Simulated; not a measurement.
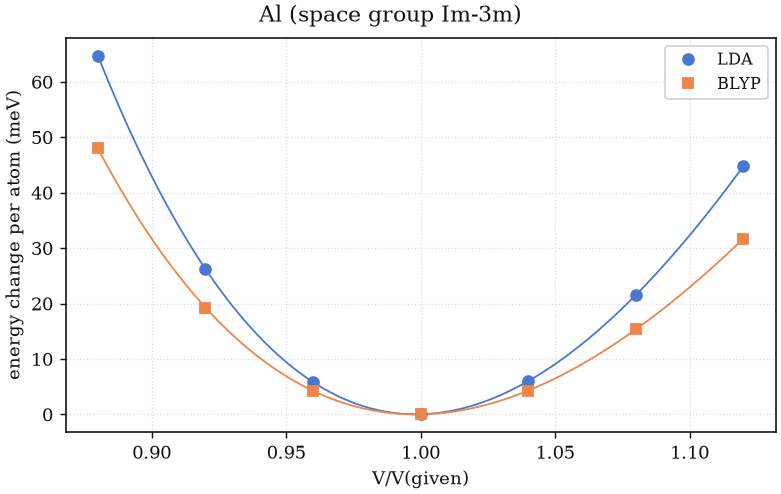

Computed with an electronic-structure code: plane-wave DFT, scalar-relativistic PAW made under PBE with cores redone for the functional, no dispersion; the given relaxed cell is scaled uniformly, energy at zero smearing counts from the unscaled cell, pressure at the given Fermi-Dirac smearing is positive in compression. All runs: no spin polarisation.

- wave cutoff: 420 eV
- smearing width: 0.1 eV

**Figure.** Energy change per atom against V/V(given), with one curve for each functional, for Al (space group Im-3m).

Settings that differ: LDA: k mesh 16×16×16; BLYP: k mesh 15×15×15; V(given) differs: LDA 16.24 Å³/atom, BLYP 18.19 Å³/atom.

The fitted equilibrium volumes, smallest first, are LDA 16.21, BLYP 18.16 Å³/atom. The fitted bulk moduli, smallest first, are BLYP 47.1, LDA 73.0 GPa.

Timing: 14 timed runs behind this took 0.45 to 1.4 s of wall time each (median 0.66 s), on 2 threads of Arm Neoverse V1 or Arm Neoverse V2. The hosts were shared, so the times are rough. The program was a development build.
